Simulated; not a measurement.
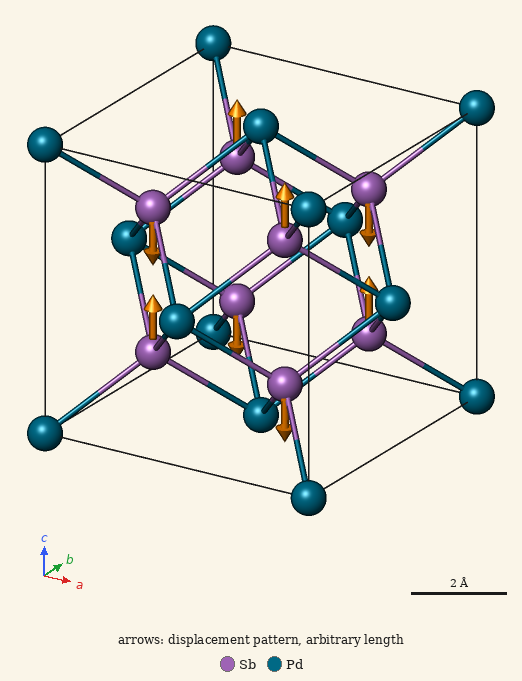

One vibrational mode of a crystal of Sb2Pd (a generated structure) at the zone centre. The orange arrows are the displacements of the atoms (eigenvector over the root of the mass), of arbitrary overall length and sign. The picture is a ball-and-stick view of the conventional cell (4 times the calculation's cell), seen from a free direction. Lengths and directions refer to the drawn axes.

These are results of DFT PBE, scalar-relativistic, plane waves, PAW, not measurements. Set-up: plane-wave cutoff 420 eV; k-point mesh 12 × 12 × 12; occupations fermi dirac; smearing width 0.15 eV; no spin polarisation.

The frequencies depend somewhat on the k-mesh and the smearing.

Question: Give the symmetry, activity and frequency of this mode.

Answer: This is the T₂g mode (triply degenerate; one member of the set is drawn) at 108 cm⁻¹, the lowest optical level, Raman-active by symmetry. The Pd atoms stay at rest; all motion is along c; atoms of one kind move against one another, with no net shift of their sublattice.

Run time: the PBE phonon run behind this took 98 s of wall time on one thread of Arm Neoverse V2, with a peak memory of 1.2 GiB. The command was `dft run input.yaml --threads 1 --pin off --max-ram 2048MiB --backend cpu --events-out ev --progress --plain --runs-dir out`. The host was shared, so the time is rough. The program was a development build.
